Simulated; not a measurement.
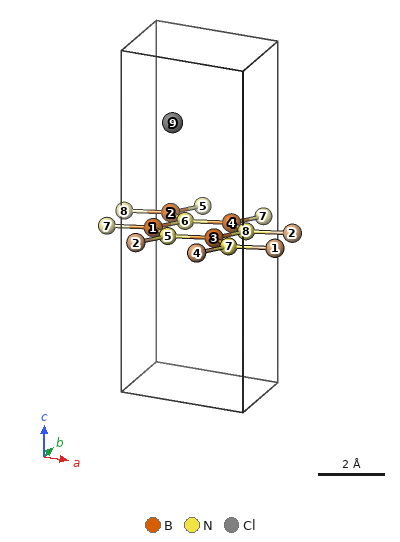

*The input geometry (ball-and-stick view of the cell of the calculation, with the vacuum cut short, seen slightly off an axis; neighbours outside the cell are drawn fainter; atoms are numbered from 1 in the order of the input). An atom can appear more than once, as a periodic image.*

**Single-point calculation of B₄N₄Cl (part 1 of 2)**

B₄N₄Cl (slab, 9 atoms in the cell), computed with DFT PBE+D3(BJ), scalar-relativistic, plane waves, PAW, PAW set soft_1, spin-polarised.

Figures and captions count atoms from 1; the log counts them from 0 in places.

Input file
```yaml
crystal:
  lattice:
    - [5.016356561, -1.0e-10, 0.0]
    - [-2.5081782804, 4.3442922163, 0.0]
    - [0.0, 0.0, 17.0]
  atoms:
    - { symbol: B, position: [0.1666666667, 0.3333333333, 0.2352941176] }
    - { symbol: B, position: [0.1666666667, 0.8333333333, 0.2352941176] }
    - { symbol: B, position: [0.6666666667, 0.3333333333, 0.2352941176] }
    - { symbol: B, position: [0.6666666667, 0.8333333333, 0.2352941176] }
    - { symbol: "N", position: [0.3333333333, 0.1666666667, 0.2352941176] }
    - { symbol: "N", position: [0.3333333333, 0.6666666667, 0.2352941176] }
    - { symbol: "N", position: [0.8333333333, 0.1666666667, 0.2352941176] }
    - { symbol: "N", position: [0.8333333333, 0.6666666667, 0.2352941176] }
    - { symbol: Cl, position: [0.3888888889, 0.1111111111, 0.4476470588], spin: 1.0 }
basis:
  ecutwfc: 420
kpoints:
  mp_grid: { grid: [6, 6, 1] }
hamiltonian:
  xc: pbe
  pseudopotentials: { kind: paw, paw: { folder: soft_1 } }
  dispersion: d3bj
scf:
  occupations: { method: gaussian, width: 0.05 }
output:
  forces: true
  eigenvalues: true
  populations: true
  write_density: true
  write_potential: true
  elf: true
  volumetric_format: npy
magnetization:
  spin_polarized: true
efield:
  axis: 3
  dipole_correction: true
  ramp_width: 0.04
```

Launch command:
```bash
dft run input.yaml --threads 1 --pin off --max-ram 3072MiB --backend cpu --events-out ev --progress --plain --runs-dir out
```

Output
```
Engine: dft, aarch64-unknown-linux-gnu
Pseudopotentials: kind: paw
Pseudopotential: B, paw, valence charge 3, recommended cutoff 420 eV (normal), [file]
Pseudopotential: N, paw, valence charge 5, recommended cutoff 420 eV (normal), [file]
Pseudopotential: Cl, paw, valence charge 7, recommended cutoff 420 eV (normal), [file]
Functional definition: PBE
  parameter kappa = 0.804
  parameter beta = 0.06672455060314922
  exchange = pbe_x(kappa = kappa, mu = beta*pi^2/3)
  correlation = pbe_c(beta = beta)
Crystal: 9 atoms, lattice volume = 370.473 Å³
Basis set: ecut = 420 eV, 7299 PW (Γ), exchange–correlation on 72×72×240 points (8 copies of the dense FFT grid, shifted against one another)
Bands: 29, of which v1, the nominal top of the filled ones, is band 20 counted from 1 (19 counted from 0)
Symmetry: 2 space group operations
k-points: 13 of 36 (time reversal used)
Non-local potential: B, projectors of the file, l = 0: 2, l = 1: 2, l = 2: 1
Non-local potential: N, projectors of the file, l = 0: 2, l = 1: 2, l = 2: 1
Non-local potential: Cl, projectors of the file, l = 0: 2, l = 1: 2, l = 2: 1
PAW form: soft (Blöchl's): semilocal exchange-correlation on the pseudo side does not see the compensation charge
PAW one-centre angular grid: B, 110 points (default); XC on 64 Gauss nodes
PAW one-centre angular grid: N, 110 points (default); XC on 64 Gauss nodes
PAW one-centre angular grid: Cl, 110 points (default); XC on 64 Gauss nodes
Starting moments: Σ|m| = 1 μB on 1 of 9 sites
Initial wavefunctions: pseudopotential atomic-orbital guess
Functional: x = pbe(κ = 0.804, μ = 0.2195149727645171), c = pbe(β = 0.06672455060314922)
SCF iter   1: F=—  HF=-3255.896571 eV  |F-HF|=—  |Δ(HF+E_count)|=         —  Δρ=3.73e-2 (↑3.69e-2 ↓3.73e-2)  dr2=2.10e1  dr2_m=2.46e-2  M=1.000 μB ∫|m|=1.003 μB  β_m=1.00  ethr=3.10e-3  p=-0.000 e·Å  D=-2.59e-7 V/Å  ΔV_dip=0.00 eV  dr2_dipole=7.07e-4  V_vac-E_F(+/−)=8.14/8.14 eV  ⟨swp⟩=7.4  Hψ=4093  notcnv=0  defer=2
efield: sawtooth ramp at fractional position 0.8215 (placed from the atoms, in the widest stretch of the axis that holds none; the zero of the levels goes with the place), width 0.0400; the density the first Hamiltonian is built on has a dipole p = -0.000 e·Å; the dipole correction subtracts the counter field D = -2.59e-7 V/Å, which shifts the + side's vacuum level by +0.00 eV against the − side's; the planar-averaged density in the ramp window peaks in size at 2.2e-6 e/Å³
preconditioner: auto → LDOS  [metal: Δε(μ)=0.034 eV  Ē_g=14.078 eV  σ=0.050 eV  W_gap=0.34  n_scr=52 (ndim 8)  ℏωp=11.2 eV  f_vac=0.629  D(μ)=13.50/eV (n_scr^D=96)]
spin=Collinear: LDOS preconditioning applied to the charge; magnetization (m = ρ↑ − ρ↓) channel mixes plain (no charge-response kernel on spin).
SCF iter   2: F=—  HF=-3249.890410 eV  |F-HF|=—  |Δ(HF+E_count)|=    6.01e0  Δρ=1.67e-2 (↑1.62e-2 ↓1.67e-2)  dr2=3.90e0  dr2_m=7.36e-3  M=1.000 μB ∫|m|=1.008 μB  β_m=1.00  ethr=3.10e-3  p=-0.142 e·Å  D=-6.93e-2 V/Å  ΔV_dip=1.18 eV  dr2_dipole=2.44e-2  V_vac-E_F(+/−)=8.11/6.93 eV  ⟨swp⟩=3.8  Hψ=1913  notcnv=0  defer=116  κ⁻¹=1.0e0(r=1)
SCF iter   3: F=—  HF=-3248.847785 eV  |F-HF|=—  |Δ(HF+E_count)|=    1.04e0  Δρ=1.72e-2 (↑1.14e-2 ↓1.72e-2)  dr2=5.49e0  dr2_m=1.67e-1  M=0.222 μB ∫|m|=0.283 μB  β_m=0.30  ethr=3.10e-3  p=-0.129 e·Å  D=-6.30e-2 V/Å  ΔV_dip=1.07 eV  dr2_dipole=1.54e0  V_vac-E_F(+/−)=7.99/6.92 eV  ⟨swp⟩=3.9  Hψ=1756  notcnv=0  defer=74  κ⁻¹=3.2e-1(r=2)
SCF iter   4: F=—  HF=-3248.750764 eV  |F-HF|=—  |Δ(HF+E_count)|=   9.70e-2  Δρ=8.32e-3 (↑7.85e-3 ↓8.32e-3)  dr2=6.67e-1  dr2_m=1.18e-2  M=0.965 μB ∫|m|=0.971 μB  β_m=1.00  ethr=3.10e-3  p=-0.226 e·Å  D=-1.10e-1 V/Å  ΔV_dip=1.88 eV  dr2_dipole=1.92e-2  V_vac-E_F(+/−)=8.24/6.37 eV  ⟨swp⟩=2.5  Hψ=1064  notcnv=0  defer=82  κ⁻¹=7.6e-3(r=3)
SCF iter   5: F=—  HF=-3248.623113 eV  |F-HF|=—  |Δ(HF+E_count)|=   1.28e-1  Δρ=3.39e-3 (↑1.79e-3 ↓3.39e-3)  dr2=9.28e-2  dr2_m=9.29e-3  M=0.871 μB ∫|m|=0.878 μB  β_m=0.30  ethr=1.71e-3  p=-0.259 e·Å  D=-1.26e-1 V/Å  ΔV_dip=2.15 eV  dr2_dipole=1.92e-2  V_vac-E_F(+/−)=8.14/5.99 eV  ⟨swp⟩=3.6  Hψ=1418  notcnv=0  defer=84  κ⁻¹=6.8e-5(r=4)
SCF iter   6: F=—  HF=-3248.630886 eV  |F-HF|=—  |Δ(HF+E_count)|=   7.77e-3  Δρ=1.17e-3 (↑5.80e-4 ↓1.17e-3)  dr2=7.80e-3  dr2_m=7.07e-4  M=0.889 μB ∫|m|=0.899 μB  β_m=1.00  ethr=2.38e-4  p=-0.282 e·Å  D=-1.38e-1 V/Å  ΔV_dip=2.35 eV  dr2_dipole=5.10e-4  V_vac-E_F(+/−)=8.21/5.87 eV  ⟨swp⟩=3.8  Hψ=1232  notcnv=0  defer=72  κ⁻¹=4.2e-5(r=5)
SCF iter   7: F=—  HF=-3248.632643 eV  |F-HF|=—  |Δ(HF+E_count)|=   1.76e-3  Δρ=2.40e-3 (↑6.32e-4 ↓2.40e-3)  dr2=2.12e-2  dr2_m=2.98e-3  M=0.889 μB ∫|m|=0.896 μB  β_m=0.30  ethr=2.00e-5  p=-0.280 e·Å  D=-1.37e-1 V/Å  ΔV_dip=2.32 eV  dr2_dipole=7.67e-5  V_vac-E_F(+/−)=8.23/5.91 eV  ⟨swp⟩=1.9  Hψ=786  notcnv=0  defer=72  κ⁻¹=3.0e-5(r=6)
SCF iter   8: F=—  HF=-3248.638769 eV  |F-HF|=—  |Δ(HF+E_count)|=   6.13e-3  Δρ=4.60e-3 (↑9.77e-4 ↓4.60e-3)  dr2=7.24e-2  dr2_m=1.17e-2  M=0.889 μB ∫|m|=0.896 μB  β_m=1.00  ethr=2.00e-5  p=-0.280 e·Å  D=-1.37e-1 V/Å  ΔV_dip=2.32 eV  dr2_dipole=9.55e-5  V_vac-E_F(+/−)=8.23/5.91 eV  ⟨swp⟩=1.5  Hψ=734  notcnv=0  defer=72  κ⁻¹=5.7e-6(r=7)
SCF iter   9: F=—  HF=-3248.676873 eV  |F-HF|=—  |Δ(HF+E_count)|=   3.81e-2  Δρ=8.58e-3 (↑2.05e-3 ↓8.58e-3)  dr2=2.71e-1  dr2_m=3.81e-2  M=0.889 μB ∫|m|=0.904 μB  β_m=1.00  ethr=2.00e-5  p=-0.279 e·Å  D=-1.36e-1 V/Å  ΔV_dip=2.32 eV  dr2_dipole=6.44e-4  V_vac-E_F(+/−)=8.23/5.91 eV  ⟨swp⟩=2.5  Hψ=1403  notcnv=0  defer=72  κ⁻¹=4.7e-6(r=8)
SCF iter  10: F=—  HF=-3248.742446 eV  |F-HF|=—  |Δ(HF+E_count)|=   6.56e-2  Δρ=7.04e-3 (↑4.35e-3 ↓7.04e-3)  dr2=3.56e-1  dr2_m=7.45e-3  M=0.942 μB ∫|m|=0.978 μB  β_m=1.00  ethr=2.00e-5  p=-0.275 e·Å  D=-1.34e-1 V/Å  ΔV_dip=2.29 eV  dr2_dipole=1.32e-2  V_vac-E_F(+/−)=8.07/5.78 eV  ⟨swp⟩=3.0  Hψ=1698  notcnv=0  defer=72  κ⁻¹=3.0e-6(r=8)
SCF iter  11: F=—  HF=-3248.781360 eV  |F-HF|=—  |Δ(HF+E_count)|=   3.89e-2  Δρ=7.15e-3 (↑5.66e-3 ↓7.15e-3)  dr2=5.83e-1  dr2_m=3.06e-3  M=1.000 μB ∫|m|=1.048 μB  β_m=1.00  ethr=2.00e-5  p=-0.281 e·Å  D=-1.37e-1 V/Å  ΔV_dip=2.34 eV  dr2_dipole=5.91e-2  V_vac-E_F(+/−)=8.01/5.68 eV  ⟨swp⟩=2.2  Hψ=1391  notcnv=0  defer=72  κ⁻¹=2.4e-6(r=8)
SCF iter  12: F=—  HF=-3248.760490 eV  |F-HF|=—  |Δ(HF+E_count)|=   2.09e-2  Δρ=5.97e-3 (↑5.73e-3 ↓5.97e-3)  dr2=5.13e-1  dr2_m=1.11e-4  M=1.000 μB ∫|m|=1.052 μB  β_m=1.00  ethr=2.00e-5  p=-0.275 e·Å  D=-1.34e-1 V/Å  ΔV_dip=2.28 eV  dr2_dipole=5.70e-2  V_vac-E_F(+/−)=7.96/5.67 eV  ⟨swp⟩=2.1  Hψ=1228  notcnv=0  defer=72  κ⁻¹=2.1e-5(r=8)
SCF iter  13: F=—  HF=-3248.742033 eV  |F-HF|=—  |Δ(HF+E_count)|=   1.85e-2  Δρ=5.60e-3 (↑5.60e-3 ↓5.56e-3)  dr2=4.60e-1  dr2_m=3.33e-5  M=0.997 μB ∫|m|=1.050 μB  β_m=1.20  ethr=2.00e-5  p=-0.266 e·Å  D=-1.30e-1 V/Å  ΔV_dip=2.21 eV  dr2_dipole=4.99e-2  V_vac-E_F(+/−)=7.92/5.71 eV  ⟨swp⟩=2.7  Hψ=1167  notcnv=0  defer=72
Mixer restart at iter 13: flushing history
spin-set hold released at iteration 13 (site moments contracting): the magnetisation degrees of freedom join the quasi-Newton model from the next iteration; the mixer history was flushed
SCF iter  14: F=—  HF=-3248.673678 eV  |F-HF|=—  |Δ(HF+E_count)|=   6.84e-2  Δρ=3.78e-3 (↑3.78e-3 ↓3.40e-3)  dr2=2.22e-1  dr2_m=2.57e-4  M=0.974 μB ∫|m|=1.027 μB  β_m=0.57  ethr=2.00e-5  p=-0.258 e·Å  D=-1.26e-1 V/Å  ΔV_dip=2.14 eV  dr2_dipole=2.71e-2  V_vac-E_F(+/−)=7.90/5.76 eV  ⟨swp⟩=3.6  Hψ=1594  notcnv=0  defer=70
density mixer auto → msr1: a metal under ldos (density of states about μ 0.87 of a free-electron gas's, 52 screened modes)
SCF iter  15: F=—  HF=-3248.629148 eV  |F-HF|=—  |Δ(HF+E_count)|=   4.45e-2  Δρ=9.69e-4 (↑7.10e-4 ↓9.69e-4)  dr2=1.28e-3  dr2_m=1.95e-3  M=0.889 μB ∫|m|=0.938 μB  β_m=0.76  ethr=2.00e-5  p=-0.245 e·Å  D=-1.20e-1 V/Å  ΔV_dip=2.03 eV  dr2_dipole=1.17e-5  V_vac-E_F(+/−)=8.00/5.96 eV  ⟨swp⟩=3.1  Hψ=2010  notcnv=0  defer=70
SCF iter  16: F=—  HF=-3248.635160 eV  |F-HF|=—  |Δ(HF+E_count)|=   6.01e-3  Δρ=1.33e-3 (↑2.53e-4 ↓1.33e-3)  dr2=1.95e-2  dr2_m=1.85e-3  M=0.874 μB ∫|m|=0.910 μB  β_m=0.88  ethr=3.28e-6  p=-0.247 e·Å  D=-1.21e-1 V/Å  ΔV_dip=2.05 eV  dr2_dipole=5.22e-3  V_vac-E_F(+/−)=8.08/6.02 eV  ⟨swp⟩=3.5  Hψ=1629  notcnv=0  defer=70  recentre
SCF iter  17: F=—  HF=-3248.635529 eV  |F-HF|=—  |Δ(HF+E_count)|=   3.69e-4  Δρ=1.38e-3 (↑1.79e-4 ↓1.38e-3)  dr2=2.09e-2  dr2_m=1.71e-3  M=0.877 μB ∫|m|=0.911 μB  β_m=0.94  ethr=3.28e-6  p=-0.248 e·Å  D=-1.21e-1 V/Å  ΔV_dip=2.06 eV  dr2_dipole=5.54e-3  V_vac-E_F(+/−)=8.08/6.02 eV  ⟨swp⟩=1.9  Hψ=982  notcnv=0  defer=70
SCF iter  18: F=—  HF=-3248.634732 eV  |F-HF|=—  |Δ(HF+E_count)|=   7.97e-4  Δρ=4.65e-4 (↑4.65e-4 ↓3.33e-4)  dr2=1.17e-3  dr2_m=2.81e-4  M=0.889 μB ∫|m|=0.925 μB  β_m=0.84  ethr=3.28e-6  p=-0.260 e·Å  D=-1.27e-1 V/Å  ΔV_dip=2.16 eV  dr2_dipole=1.37e-4  V_vac-E_F(+/−)=8.13/5.97 eV  ⟨swp⟩=3.0  Hψ=1582  notcnv=0  defer=70
SCF iter  19: F=—  HF=-3248.635144 eV  |F-HF|=—  |Δ(HF+E_count)|=   4.11e-4  Δρ=1.24e-4 (↑9.19e-5 ↓1.24e-4)  dr2=1.21e-4  dr2_m=2.11e-5  M=0.889 μB ∫|m|=0.923 μB  β_m=0.90  ethr=2.99e-6  p=-0.258 e·Å  D=-1.26e-1 V/Å  ΔV_dip=2.14 eV  dr2_dipole=1.61e-5  V_vac-E_F(+/−)=8.12/5.97 eV  ⟨swp⟩=2.0  Hψ=1454  notcnv=0  defer=72
SCF iter  20: F=—  HF=-3248.635216 eV  |F-HF|=—  |Δ(HF+E_count)|=   7.24e-5  Δρ=1.57e-4 (↑3.38e-5 ↓1.57e-4)  dr2=1.62e-4  dr2_m=2.15e-5  M=0.888 μB ∫|m|=0.919 μB  β_m=0.75  ethr=3.10e-7  p=-0.259 e·Å  D=-1.26e-1 V/Å  ΔV_dip=2.15 eV  dr2_dipole=2.78e-5  V_vac-E_F(+/−)=8.13/5.98 eV  ⟨swp⟩=2.7  Hψ=1476  notcnv=0  defer=72
SCF iter  21: F=—  HF=-3248.635211 eV  |F-HF|=—  |Δ(HF+E_count)|=   5.03e-6  Δρ=7.35e-5 (↑9.94e-6 ↓7.35e-5)  dr2=5.09e-5  dr2_m=5.32e-6  M=0.888 μB ∫|m|=0.918 μB  β_m=0.75  ethr=3.10e-7  p=-0.259 e·Å  D=-1.27e-1 V/Å  ΔV_dip=2.15 eV  dr2_dipole=1.49e-5  V_vac-E_F(+/−)=8.13/5.98 eV  ⟨swp⟩=2.3  Hψ=1149  notcnv=0  defer=72
SCF iter  22: F=—  HF=-3248.635159 eV  |F-HF|=—  |Δ(HF+E_count)|=   5.19e-5  Δρ=1.74e-5 (↑6.90e-6 ↓1.74e-5)  dr2=5.68e-6  dr2_m=3.09e-7  M=0.889 μB ∫|m|=0.918 μB  β_m=0.78  ethr=1.31e-7  p=-0.260 e·Å  D=-1.27e-1 V/Å  ΔV_dip=2.16 eV  dr2_dipole=1.51e-6  V_vac-E_F(+/−)=8.13/5.97 eV  ⟨swp⟩=1.5  Hψ=923  notcnv=0  defer=72
SCF iter  23: F=—  HF=-3248.635160 eV  |F-HF|=—  |Δ(HF+E_count)|=   3.97e-7  Δρ=5.73e-6 (↑2.53e-6 ↓5.73e-6)  dr2=6.07e-7  dr2_m=3.55e-8  M=0.889 μB ∫|m|=0.918 μB  β_m=0.89  ethr=1.46e-8  p=-0.260 e·Å  D=-1.27e-1 V/Å  ΔV_dip=2.16 eV  dr2_dipole=1.89e-7  V_vac-E_F(+/−)=8.14/5.97 eV  ⟨swp⟩=1.9  Hψ=986  notcnv=0  defer=72
SCF iter  24: F=—  HF=-3248.635160 eV  |F-HF|=—  |Δ(HF+E_count)|=   9.42e-8  Δρ=1.31e-6 (↑9.45e-7 ↓1.31e-6)  dr2=2.60e-8  dr2_m=1.08e-9  M=0.889 μB ∫|m|=0.918 μB  β_m=0.85  ethr=2.56e-10  p=-0.260 e·Å  D=-1.27e-1 V/Å  ΔV_dip=2.16 eV  dr2_dipole=3.17e-9  V_vac-E_F(+/−)=8.14/5.97 eV  ⟨swp⟩=24.3  Hψ=7756  notcnv=0
iter 25 met the thresholds in force, and the SCF goes on: an eigenvalue changes by 1.79 meV, over its tolerance of 0.50 meV (output.eigenvalues, Limitations)
SCF iter  25: F=-3248.635160 eV  HF=-3248.635160 eV  |F-HF|=6.43e-9  |Δ(HF+E_count)|=   1.63e-8  Δρ=4.05e-7 (↑2.31e-7 ↓4.05e-7)  dr2=2.82e-9  dr2_m=1.46e-10  M=0.889 μB ∫|m|=0.918 μB  β_m=0.77  ethr=6.68e-11  p=-0.260 e·Å  D=-1.27e-1 V/Å  ΔV_dip=2.16 eV  dr2_dipole=5.35e-10  V_vac-E_F(+/−)=8.14/5.97 eV  ⟨swp⟩=11.5  Hψ=5058  notcnv=0
SCF iter  26: F=-3248.635160 eV  HF=-3248.635160 eV  |F-HF|=2.30e-10  |Δ(HF+E_count)|=   8.48e-9  Δρ=1.14e-7 (↑9.92e-8 ↓1.14e-7)  dr2=1.37e-10  dr2_m=2.06e-11  M=0.889 μB ∫|m|=0.918 μB  ethr=7.22e-12  p=-0.260 e·Å  D=-1.27e-1 V/Å  ΔV_dip=2.16 eV  dr2_dipole=2.84e-12  V_vac-E_F(+/−)=8.14/5.97 eV  ⟨swp⟩=9.1  Hψ=4497  notcnv=0
SCF 1 converged in 26 iterations: F = -3248.635160 eV  dr2 = 1.37e-10
  greatest PAW one-centre occupation: 0.918 electrons in one spin orbital (limit 2), on the Cl atom at site 8 (counted from 0), in its partial waves of l = 0
```

Time and hardware: the PBE+D3(BJ) single point behind this (9 atoms in its input) took 64 s of wall time on one thread of Arm Neoverse V1, with a peak memory of 0.6 GiB. The host was shared, so the time is rough. The program was a development build.
